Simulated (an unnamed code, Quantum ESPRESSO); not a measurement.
# Thickness dependence of honeycomb ZnS, part 6 of 7

What does each added layer of honeycomb ZnS bring in screening, and what does it do to the gap?

Quantum ESPRESSO 7.5; plane-wave DFT, LDA, GBRV ultrasoft pseudopotentials; geometry by the unnamed code with PAW datasets.

So far. Step 13 (Electrostatic potential, 2 layers): The slope in the vacuum is 0.100 eV/Å for an applied 0.10 V/Å, as it should be. Step 14 (Band structure, 2 layers: no field): Along this path the valence top lies at Γ and the conduction bottom at Γ.

## 16. Geometry from the unnamed code, 3 layers

Level of this step: plane-wave DFT, PBE-D3(BJ), unnamed-code PAW (unnamed code).

System of this step: honeycomb ZnS, 3 layers, AA' stacking. The cell holds 6 atoms: 3 S and 3 Zn. Its edges and angles: a = 3.890 Å, b = 3.890 Å, c = 23.600 Å, α = 90.0°, β = 90.0°, γ = 120.0°. It derives from ZnS. Vacuum lies along c.

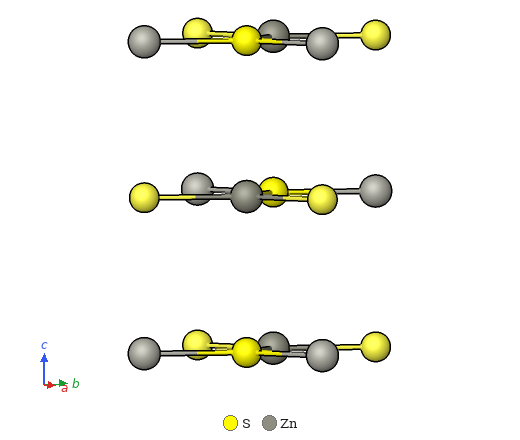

The cell of this step (sulfur yellow, zinc grey). Some periodic images of atoms are drawn too.

input.yaml

```yaml
crystal:
  lattice:
    - [3.89, 0.0, 0.0]
    - [-1.945, 3.3688388207, 0.0]
    - [0.0, 0.0, 23.6]
  atoms:
    - { symbol: S, position: [0.6666666667, 0.3333333333, 0.3601694915] }
    - { symbol: Zn, position: [0.3333333333, 0.6666666667, 0.3601694915] }
    - { symbol: S, position: [0.3333333333, 0.6666666667, 0.5] }
    - { symbol: Zn, position: [0.6666666667, 0.3333333333, 0.5] }
    - { symbol: S, position: [0.6666666667, 0.3333333333, 0.6398305085] }
    - { symbol: Zn, position: [0.3333333333, 0.6666666667, 0.6398305085] }
kpoints:
  mp_grid: { grid: [6, 6, 1] }
hamiltonian:
  xc: pbe
  dispersion: d3bj
scf:
  occupations: { method: fermi_dirac, width: 0.05 }
  convergence: { dr2_threshold: 1.0e-08 }
efield:
  axis: 3
  dipole_correction: true
  ramp_position: 0.97
  ramp_width: 0.04
relax:
  f_tol: 0.01
  cell: { fix: [c, alpha, beta] }
output:
  write_potential: true
  write_density: true
  volumetric_format: npy
```

On the command line:

```bash
$ dft run input.yaml --threads 2 --pin off --max-ram 4096MiB --backend cpu --events-out ev --progress --plain --runs-dir out
```

Numbers of over 12 decimals in the logs are rounded to 6 here.

What it wrote:

```text
[...]
Crystal: 6 atoms, lattice volume = 309.273 Å³
Basis set: ecut = 420 eV, 6091 PW (Γ), exchange–correlation on 54×54×320 points (8 copies of the dense FFT grid, shifted against one another)
Bands: 33, of which v1, the nominal top of the filled ones, is band 27 counted from 1 (26 counted from 0)
Symmetry: 6 space group operations
k-points: 7 of 36 (time reversal used)
[...]
SCF iter   1: F=—  HF=-12668.349342 eV  |F-HF|=—  |Δ(HF+E_count)|=         —  Δρ=1.13e-3  dr2=6.15e-3  ethr=1.77e-3  p=-0.000 e·Å  D=-4.44e-5 V/Å  ΔV_dip=0.00 eV  dr2_dipole=9.04e-7  V_vac-E_F(+/−)=4.74/4.74 eV  ⟨swp⟩=10.4  Hψ=1202  notcnv=0
[...]
SCF iter   8: F=-12668.351502 eV  HF=-12668.351502 eV  |F-HF|=1.81e-9  |Δ(HF+E_count)|=   3.94e-8  Δρ=7.75e-7  dr2=4.25e-9  ethr=1.85e-11  p=-0.000 e·Å  D=-4.53e-7 V/Å  ΔV_dip=0.00 eV  dr2_dipole=9.61e-10  V_vac-E_F(+/−)=4.66/4.66 eV  ⟨swp⟩=8.3  Hψ=1546  notcnv=0
SCF 1 converged in 8 iterations: F = -12668.351502 eV  dr2 = 4.25e-9
[...]
relax step   1: F+E_penalty+E_count = -12668.35150245 eV  Δ(F+E_penalty+E_count) = +0.000e0 eV  max|allowed force component| = 2.705e-1 eV/Å  Δτ_max = 0.0000 Å  P = -0.275 GPa  Ω = 309.273 Å³  fix = [c, alpha, beta]  reactions: c -0.755 GPa  (8 SCF iters, accepted)
Crystal: 6 atoms, lattice volume = 309.175 Å³
[...]
SCF iter   9: F=-12668.435966 eV  HF=-12668.435966 eV  |F-HF|=3.55e-9  |Δ(HF+E_count)|=   1.08e-8  Δρ=8.85e-7  dr2=3.36e-9  ethr=1.85e-11  p=0.000 e·Å  D=2.58e-6 V/Å  ΔV_dip=-0.00 eV  dr2_dipole=3.68e-13  V_vac-E_F(+/−)=4.68/4.68 eV  ⟨swp⟩=9.0  Hψ=1603  notcnv=0
SCF 2 converged in 9 iterations: F = -12668.435966 eV  dr2 = 3.36e-9
relax step   2: F+E_penalty+E_count = -12668.43596639 eV  Δ(F+E_penalty+E_count) = -8.446e-2 eV  max|allowed force component| = 2.901e-1 eV/Å  Δτ_max = 0.1921 Å  P = +0.004 GPa  Ω = 309.175 Å³  energy of the carried Pulay correction = +1.472e-5 eV  fix = [c, alpha, beta]  reactions: c -0.583 GPa  (9 SCF iters, accepted)
Crystal: 6 atoms, lattice volume = 311.998 Å³
Basis set: ecut = 420 eV, 6163 PW (Γ), exchange–correlation on 54×54×320 points (8 copies of the dense FFT grid, shifted against one another)
[...]
SCF iter   9: F=-12668.529510 eV  HF=-12668.529510 eV  |F-HF|=5.48e-9  |Δ(HF+E_count)|=   3.33e-8  Δρ=1.90e-6  dr2=8.59e-9  ethr=1.85e-11  p=-0.000 e·Å  D=-3.16e-6 V/Å  ΔV_dip=0.00 eV  dr2_dipole=3.61e-13  V_vac-E_F(+/−)=5.18/5.18 eV  ⟨swp⟩=7.0  Hψ=1780  notcnv=0
SCF 3 converged in 9 iterations: F = -12668.529510 eV  dr2 = 8.59e-9
[...]
relax step   3: F+E_penalty+E_count = -12668.52951006 eV  Δ(F+E_penalty+E_count) = -9.354e-2 eV  max|allowed force component| = 1.539e-1 eV/Å  Δτ_max = 0.1949 Å  P = -0.366 GPa  Ω = 311.998 Å³  energy of the carried Pulay correction = -4.086e-4 eV  fix = [c, alpha, beta]  reactions: c -0.689 GPa  (9 SCF iters, accepted)
[...]
relax step   4: F+E_penalty+E_count = -12668.57982903 eV  Δ(F+E_penalty+E_count) = -5.032e-2 eV  max|allowed force component| = 7.647e-2 eV/Å  Δτ_max = 0.1946 Å  P = +0.024 GPa  Ω = 311.328 Å³  energy of the carried Pulay correction = -3.084e-4 eV  fix = [c, alpha, beta]  reactions: c -0.224 GPa  (10 SCF iters, accepted)
[...]
relax step   5: F+E_penalty+E_count = -12668.58432828 eV  Δ(F+E_penalty+E_count) = -4.499e-3 eV  max|allowed force component| = 4.014e-2 eV/Å  Δτ_max = 0.0974 Å  P = -0.049 GPa  Ω = 315.431 Å³  energy of the carried Pulay correction = -9.181e-4 eV  fix = [c, alpha, beta]  reactions: c +0.043 GPa  (9 SCF iters, accepted)
[...]
relax step   6: F+E_penalty+E_count = -12668.58592578 eV  Δ(F+E_penalty+E_count) = -1.597e-3 eV  max|allowed force component| = 3.646e-3 eV/Å  Δτ_max = 0.0229 Å  P = -0.004 GPa  Ω = 314.203 Å³  energy of the carried Pulay correction = -7.365e-4 eV  fix = [c, alpha, beta]  reactions: c +0.006 GPa  (7 SCF iters, accepted)
[...]
SCF iter   5: F=-12668.586729 eV  HF=-12668.586728 eV  |F-HF|=1.14e-6  |Δ(HF+E_count)|=   4.26e-7  Δρ=7.97e-7  dr2=4.61e-10  ethr=5.08e-12  p=0.000 e·Å  D=4.28e-6 V/Å  ΔV_dip=-0.00 eV  dr2_dipole=8.70e-13  V_vac-E_F(+/−)=5.31/5.31 eV  ⟨swp⟩=6.3  Hψ=1570  notcnv=0
SCF 7 converged in 5 iterations: F = -12668.586729 eV  dr2 = 4.61e-10
relax step   7: F+E_penalty+E_count = -12668.58672904 eV  Δ(F+E_penalty+E_count) = -8.033e-4 eV  max|allowed force component| = 3.586e-3 eV/Å  Δτ_max = 0.0000 Å  P = -0.002 GPa  Ω = 314.203 Å³  fix = [c, alpha, beta]  reactions: c +0.007 GPa  stress off target by 7.08e-3 GPa on what of the cell is left free  SCF on the basis re-selected at this cell (its energy is not comparable with the rows above)  (5 SCF iters)
basis re-selected at this cell: Δ(F+E_penalty+E_count) = -8.033e-4 eV, ΔP = +0.002 GPa vs the last step (what re-selecting the basis moved, of the pressure what is left beyond the Pulay correction that the steps carried, after the strain that the cell walked since its last selection, with what the two solves' SCF thresholds leave and, on support functions, any second-order correction that the steps lacked; it is no m [...]
WARN: The input density's exchange-correlation potential varies sharply where the density is thin. Do not read a vacuum level from v_tot or v_xc, or from such a field of the output density. On a cell that repeats whose density bears no net charge and no dipole along the vacuum's axis use v_es (v_loc + v_h of the components); under efield.dipole_correction with no amplitude use v_es + v_field, which holds any external [...]
SCF converged after 5 iterations
Free energy (F): -12668.586729 eV
[...]
Internal energy: -12668.586729 eV  (E = F + TS)
E sigma→0 (E₀):  -12668.586729 eV
Fermi energy:    -0.818113 eV
Dipole field:    D = 0.000003 V/Å  (p = 0.000006 e·Å, saw-weighted, corrected)
Work function:   Φ+ = 5.3130 eV   Φ− = 5.3130 eV
[...]
--- Forces (eV/Å), atoms counted from 1 ---
  atom   1  S      0.00000000     0.00000000    -0.00342476
  atom   2  Zn    -0.00000000    -0.00000000     0.00012691
  atom   3  S     -0.00000000    -0.00000000    -0.00027650
  atom   4  Zn     0.00000000     0.00000000     0.00003744
  atom   5  S      0.00000000     0.00000000     0.00358601
  atom   6  Zn    -0.00000000    -0.00000000    -0.00004880
  max |Σ_I F_I| component: 3.00e-7 eV/Å
--- Stress (GPa, compression-positive) ---
       -0.007084      -0.000000      -0.000000
       -0.000000      -0.007084      -0.000000
       -0.000000      -0.000000       0.006855
  P = ⅓ Tr σ = -0.0024 GPa (-0.024 kbar)
--- Band table (eV; the first three rows and the last of 7) ---
  k-point 0: bands = [... 23 lower, -1.9798, -1.9798, -1.8648, -1.8648, 0.1192, 0.7323, 1.3013, 3.8994, ... 2 higher]
  k-point 1: bands = [... 23 lower, -2.8156, -2.3780, -2.2216, -1.8766, 1.1754, 1.8633, 2.2633, 3.6791, ... 2 higher]
  k-point 2: bands = [... 23 lower, -3.0605, -2.8551, -2.4777, -2.0486, 1.3333, 2.3311, 2.4552, 3.5868, ... 2 higher]
  k-point 6: bands = [... 23 lower, -4.4208, -3.1570, -2.6704, -1.9522, 2.8103, 3.6194, 3.9730, 4.2316, ... 2 higher]
--- Relaxed structure (6 steps of the walk, 6 accepted, 1 SCFs on fresh bases) ---
[...]
cell:  # Å, volume = 314.2030 Å³
    - [3.920883, 2.2857961574374986e-18, 0]
    - [-1.960441, 3.395584, 0]
    - [0, 0, 23.6]
  atoms:
    - { symbol: S, position: [0.666667, 0.333333, 0.374151] }
    - { symbol: Zn, position: [0.333333, 0.666667, 0.386450] }
    - { symbol: S, position: [0.333333, 0.666667, 0.500002] }
    - { symbol: Zn, position: [0.666667, 0.333333, 0.500002] }
    - { symbol: S, position: [0.666667, 0.333333, 0.625847] }
    - { symbol: Zn, position: [0.333333, 0.666667, 0.613549] }
```

Run time: 21 s. Hardware: 2 threads of Arm Neoverse V2, shared host; peak memory 0.5 GiB.

Step by step:

```tsv
step	energy less that of the first step (eV)	largest force component (eV/Å)	pressure (GPa)	volume (Å³)
1	0.0000	0.2705	-0.27	309.27
2	-0.0845	0.2901	0.00	309.18
3	-0.1780	0.1539	-0.37	312.00
4	-0.2283	0.0765	0.02	311.33
5	-0.2328	0.0401	-0.05	315.43
6	-0.2344	0.0036	0.00	314.20
7*	-0.2352	0.0036	0.00	314.20
```

Relaxation steps marked * repeat the geometry before them on a plane-wave basis chosen anew for their cell, so energy and pressure can jump there.

Forces are held to the 6 operations that the run works with; a distortion that breaks them can't arise in this run.

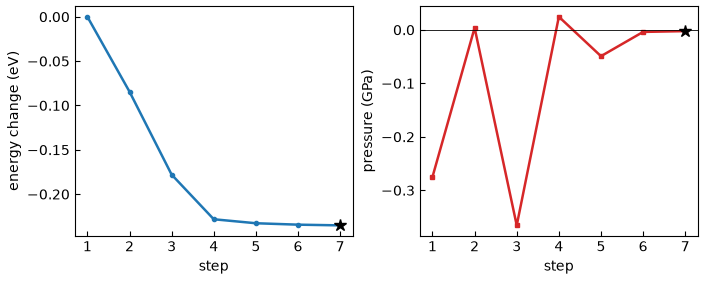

Energy and pressure along the relaxation. Stars mark steps on a basis chosen anew.

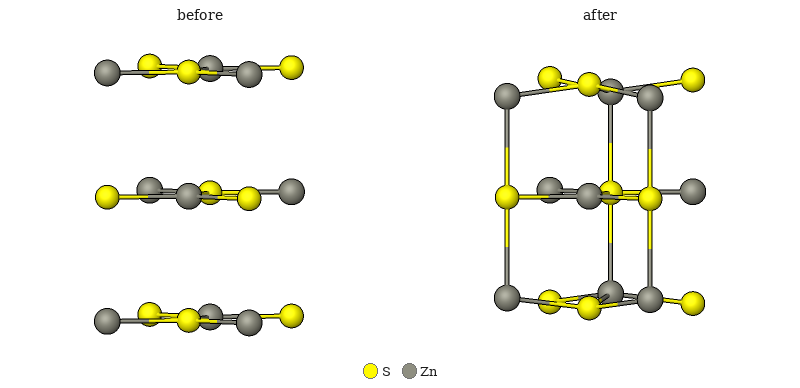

The structure before and after the relaxation, drawn at the same scale.

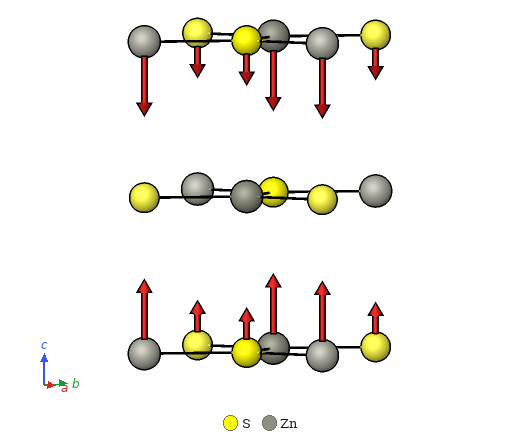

Displacements in the relaxation, exaggerated, measured against the changing cell; the longest in the cell stands for 0.62 Å. Some periodic images of atoms are drawn too.

```tsv
cell as run	before	after	change
a (Å)	3.890	3.921	+0.8 %
b (Å)	3.890	3.921	+0.8 %
```

The atoms that moved most (Å, along periodic axes as changes of fractional coordinates times the final cell, across vacuum about the mean position):

```tsv
atom	dx	dy	dz	length
Zn6	0.000	0.000	-0.620	0.620
Zn2	0.000	0.000	0.620	0.620
S5	0.000	0.000	-0.330	0.330
S1	0.000	0.000	0.330	0.330
```

Final coordinates:

```xyz
6
Lattice="3.9209 0.0000 0.0000 -1.9604 3.3956 0.0000 0.0000 0.0000 23.6000" Properties=species:S:1:pos:R:3
S     1.9604    1.1319    8.8300
Zn    0.0000    2.2637    9.1202
S     0.0000    2.2637   11.8001
Zn    1.9604    1.1319   11.8000
S     1.9604    1.1319   14.7700
Zn    0.0000    2.2637   14.4798
```

Numbers from this step:

```
free energy                                                      : -12668.5867 eV
Fermi energy                                                     : -0.8181 eV
gap by band count                                                : 1.984 eV
dipole along the normal                                          : 5.69e-6 e·Å
vacuum level at the upper face over a Fermi level inside the gap : 5.313 eV
vacuum level at the lower face over a Fermi level inside the gap : 5.313 eV
```

## 17. SCF with pw.x, 3 layers: no field

Level of this step: plane-wave DFT, LDA, GBRV ultrasoft pseudopotentials (Quantum ESPRESSO 7.5).

n3.f0.in

```
&control
  prefix = 'n3.f0'
  outdir = './out'
  pseudo_dir = './pseudo'
  calculation = 'scf'
  tprnfor = .true.
  tefield = .true.
  dipfield = .true.
/
&system
  ibrav = 0
  nat = 6
  ntyp = 2
  ecutwfc = 40
  ecutrho = 200
  occupations = 'smearing'
  smearing = 'fd'
  degauss = 0.004
  edir = 3
  emaxpos = 0.97
  eopreg = 0.04
  eamp = 0.0
  nbnd = 43
/
&electrons
  conv_thr = 1e-09
  mixing_beta = 0.4
  electron_maxstep = 120
  mixing_mode = 'plain'
/
ATOMIC_SPECIES
  S   32.0600  s_lda_v1.4.uspp.F.UPF
  Zn  65.3800  zn_lda_v1.uspp.F.UPF
CELL_PARAMETERS angstrom
  3.92088293215625 0.00000000000000 -0.00000000000000
  -1.96044146607812 3.39558422451213 0.00000000000000
  -0.00000000000000 0.00000000000000 23.60000000000000
ATOMIC_POSITIONS crystal
  S   0.666666666667 0.333333333333 0.374150792778
  Zn  0.333333333333 0.666666666667 0.386449582445
  S   0.333333333333 0.666666666667 0.500002182918
  Zn  0.666666666667 0.333333333333 0.500001732751
  S   0.666666666667 0.333333333333 0.625846979894
  Zn  0.333333333333 0.666666666667 0.613548729214
K_POINTS automatic
  6 6 1 0 0 0
```

On the command line:

```bash
$ OMP_NUM_THREADS=1 mpirun -n 2 pw.x -nk 2 -in n3.f0.in > n3.f0.out
```

What it wrote:

```text
[banner, memory and clock lines left out]
Program PWSCF v.7.5 starts
[...]
number of electrons       =        78.00
     number of Kohn-Sham states=           43
     kinetic-energy cutoff     =      40.0000  Ry
     charge density cutoff     =     200.0000  Ry
[...]
number of k points=    20  Fermi-Dirac smearing, width (Ry)=  0.0040
[...]
Dense  grid:   101313 G-vectors     FFT dimensions: (  36,  36, 216)
[...]
negative rho (up, down):  9.793E-04 0.000E+00
[...]
Starting wfcs are   51 randomized atomic wfcs
[...]
negative rho (up, down):  8.756E-04 0.000E+00
[...]
estimated scf accuracy    <       0.36443839 Ry
[...]
negative rho (up, down):  8.385E-04 0.000E+00
[...]
estimated scf accuracy    <       0.05007085 Ry
[...]
negative rho (up, down):  8.160E-04 0.000E+00
[...]
estimated scf accuracy    <       0.00760241 Ry
[...]
negative rho (up, down):  8.109E-04 0.000E+00
[...]
estimated scf accuracy    <       0.00180536 Ry
[...]
negative rho (up, down):  8.074E-04 0.000E+00
[...]
estimated scf accuracy    <       0.00021078 Ry
[...]
negative rho (up, down):  8.013E-04 0.000E+00
[...]
estimated scf accuracy    <       0.00001190 Ry
[...]
negative rho (up, down):  7.980E-04 0.000E+00
[...]
estimated scf accuracy    <       0.00000468 Ry
[...]
negative rho (up, down):  7.962E-04 0.000E+00
[...]
estimated scf accuracy    <       0.00000054 Ry
[...]
negative rho (up, down):  7.952E-04 0.000E+00
[...]
estimated scf accuracy    <       0.00000043 Ry
[...]
negative rho (up, down):  7.947E-04 0.000E+00
[...]
estimated scf accuracy    <       0.00000005 Ry
[...]
negative rho (up, down):  7.943E-04 0.000E+00
[...]
Total length         42.8136 bohr
[...]
estimated scf accuracy    <       0.00000007 Ry
[...]
negative rho (up, down):  7.938E-04 0.000E+00
[...]
Computed dipole along edir(3) :
        Dipole                0.0001 Ry au,          0.0002 Debye
        Dipole field          0.0000 Ry au,
        Potential amp.       -0.0000 Ry
        Total length         42.8136 bohr
[...]
the Fermi energy is    -0.8088 ev
!    total energy              =   -1456.24636735 Ry
     estimated scf accuracy    <          3.5E-10 Ry
     smearing contrib. (-TS)   =      -0.00000000 Ry
     internal energy E=F+TS    =   -1456.24636735 Ry
[...]
one-electron contribution =   -6640.08507260 Ry
     hartree contribution      =    3316.13712369 Ry
     xc contribution           =    -149.85154177 Ry
     ewald contribution        =    2017.55312334 Ry
     electric field correction =       0.00000000 Ry
     convergence has been achieved in  12 iterations
     negative rho (up, down):  7.938E-04 0.000E+00
[...]
Total force =     0.011178     Total SCF correction =     0.000116
[...]
```

This step gave:

```
free energy                          : -19813.2412 eV
Fermi energy                         : -0.8088 eV
dipole along the normal              : 4.16e-5 e·Å
valence top, on the run's zero       : -1.753 eV
conduction bottom, on the run's zero : 0.008924 eV
gap by band count                    : 1.762 eV
```

## 18. Potential by pp.x, 3 layers

n3.f0.pot.in

```
&inputpp
  prefix = 'n3.f0'
  outdir = './out'
  filplot = 'n3.f0.pot.dat'
  plot_num = 11
/
```

On the command line:

```bash
$ OMP_NUM_THREADS=1 mpirun -n 2 pp.x -in n3.f0.pot.in > n3.f0.pot.out
```

Numbers from this step:

```
slope of the potential above                                          : 1.57e-5 eV/Å
upper vacuum line continued to the top atoms, over the valence top    : 6.603 eV
slope of the potential below                                          : -1.22e-5 eV/Å
lower vacuum line continued to the bottom atoms, over the valence top : 6.604 eV
vacuum level at the upper face over the valence top of the mesh       : 6.603 eV
vacuum level at the lower face over the valence top of the mesh       : 6.604 eV
```

## 19. SCF with pw.x, 3 layers: field 0.1 V/Å

n3.f1.in, as its differences from the input of step 17:

```diff
@@ -1,3 +1,3 @@
 &control
-  prefix = 'n3.f0'
+  prefix = 'n3.f1'
   outdir = './out'
@@ -21,3 +21,3 @@
   eopreg = 0.04
-  eamp = 0.0
+  eamp = 0.00194469
   nbnd = 43
@@ -29,2 +29,3 @@
   mixing_mode = 'plain'
+  startingpot = 'file'
 /
```

On the command line:

```bash
$ cp -r out/n3.f0.save out/n3.f1.save
$ OMP_NUM_THREADS=1 mpirun -n 2 pw.x -nk 2 -in n3.f1.in > n3.f1.out
```

What it wrote:

```text
[banner, memory and clock lines left out]
Program PWSCF v.7.5 starts
[...]
number of electrons       =        78.00
     number of Kohn-Sham states=           43
     kinetic-energy cutoff     =      40.0000  Ry
     charge density cutoff     =     200.0000  Ry
[...]
number of k points=    20  Fermi-Dirac smearing, width (Ry)=  0.0040
[...]
Dense  grid:   101313 G-vectors     FFT dimensions: (  36,  36, 216)
[...]
The initial density is read from file :
[...]
negative rho (up, down):  7.938E-04 0.000E+00
[...]
Starting wfcs are   51 randomized atomic wfcs
[...]
negative rho (up, down):  7.930E-04 0.000E+00
[...]
estimated scf accuracy    <       0.00649152 Ry
[...]
negative rho (up, down):  7.931E-04 0.000E+00
[...]
estimated scf accuracy    <       0.01644414 Ry
[...]
negative rho (up, down):  7.931E-04 0.000E+00
[...]
estimated scf accuracy    <       0.00002065 Ry
[...]
negative rho (up, down):  7.933E-04 0.000E+00
[...]
estimated scf accuracy    <       0.00000272 Ry
[...]
negative rho (up, down):  7.934E-04 0.000E+00
[...]
estimated scf accuracy    <       0.00000026 Ry
[...]
negative rho (up, down):  7.935E-04 0.000E+00
[...]
estimated scf accuracy    <       0.00000002 Ry
[...]
negative rho (up, down):  7.936E-04 0.000E+00
[...]
estimated scf accuracy    <          4.4E-09 Ry
[...]
negative rho (up, down):  7.936E-04 0.000E+00
[...]
Computed dipole along edir(3) :
        Dipole                0.1034 Ry au,          0.2628 Debye
        Dipole field          0.0006 Ry au,
        E field amplitude [Ha a.u.]:  1.9447E-03
        Potential amp.        0.1141 Ry
        Total length         42.8136 bohr
[...]
the Fermi energy is    -0.7922 ev
!    total energy              =   -1456.24656861 Ry
     estimated scf accuracy    <          8.4E-10 Ry
     smearing contrib. (-TS)   =      -0.00000000 Ry
     internal energy E=F+TS    =   -1456.24656861 Ry
[...]
one-electron contribution =   -6640.08370445 Ry
     hartree contribution      =    3316.13587948 Ry
     xc contribution           =    -149.85152822 Ry
     ewald contribution        =    2017.55312334 Ry
     electric field correction =      -0.00033877 Ry
     convergence has been achieved in   8 iterations
     negative rho (up, down):  7.936E-04 0.000E+00
[...]
Total force =     0.011580     Total SCF correction =     0.000215
[...]
```

Numbers from this step:

- free energy: -19813.2439 eV
- Fermi energy: -0.7922 eV
- dipole along the normal: 0.05471 e·Å
- valence top, on the run's zero: -1.737 eV
- conduction bottom, on the run's zero: 0.02429 eV
- gap by band count: 1.761 eV

## 20. Potential by pp.x, 3 layers

n3.f1.pot.in

```
&inputpp
  prefix = 'n3.f1'
  outdir = './out'
  filplot = 'n3.f1.pot.dat'
  plot_num = 11
/
```

On the command line:

```bash
$ OMP_NUM_THREADS=1 mpirun -n 2 pp.x -in n3.f1.pot.in > n3.f1.pot.out
```

This step gave:

- slope of the potential above: 0.1000 eV/Å
- upper vacuum line continued to the top atoms, over the valence top: 6.528 eV
- slope of the potential below: 0.09998 eV/Å
- lower vacuum line continued to the bottom atoms, over the valence top: 6.678 eV

The slope in the vacuum is 0.100 eV/Å for an applied 0.10 V/Å, as it should be.

[end of part 6 of 7]

[Logs are printed without paths, hosts, clocks, repeated set-up lines and the standing remarks that a program may print on its own settings, such as how far it seeks lower states.]

[Hosts, paths, dates, database ids (printed as entryN), source tags and the programs' standing remarks are cut or masked in the printed files.]

[Maps of the electrostatic potential energy from the unnamed code leave out the sawtooth potential of an applied field or a dipole correction, so their vacuum need not be flat; planar profiles and work functions include it.]
